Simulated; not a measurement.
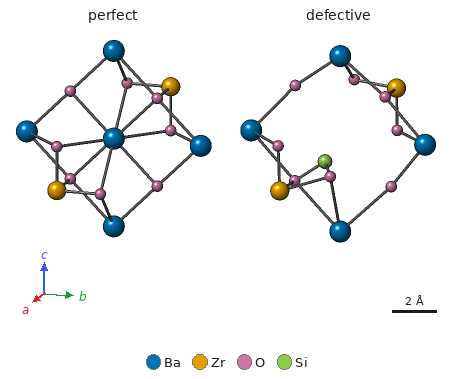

Left: perfect BaZrO3. Right: the same region with one point defect, after relaxing the atoms in a supercell of 40 sites. A ball-and-stick model of the atoms within 4.6 Å of one point, in a slice 3.4 Å thick across the line of sight, seen slightly off an axis.

All numbers below come from DFT, PBEsol, PAW, plane waves. (plane-wave cutoff 420 eV; k-point mesh 1 × 1 × 1; mesh shifted by (0.25, 0.25, 0.25); no spin polarisation) Fermi-Dirac smearing of 0.01 eV. A uniform background neutralises the charged cell. The axes drawn are those of the host's conventional cell.

> Which defect is it?

A barium atom is replaced by silicon.

The charge state of the cell is +2.

> How does the lattice respond?

In the host the Ba atom has 12 O at 2.96 Å; the Si atom ends with 4 O at 1.65 to 1.71 Å. Of the host's atoms, an oxygen atom moves furthest from its site, by 1.09 Å. The Si atom itself moves 1.48 Å from where it was put.

Limits of the set-up: the periodic images lie only 8.4 Å apart, so the values are limited by the cell's size; the cell is charged, on a uniform background, and energies carry no finite-size correction.

Time and hardware: the PBEsol relaxation behind this (40 atoms in its input) took 96 s on 7 threads of Arm Neoverse V2. The command was `dft run in.yaml --threads 7 --pin off --max-ram 13300MiB --runs-dir r --events-out ev --progress --plain`. The machine was shared, and the program was a development build.
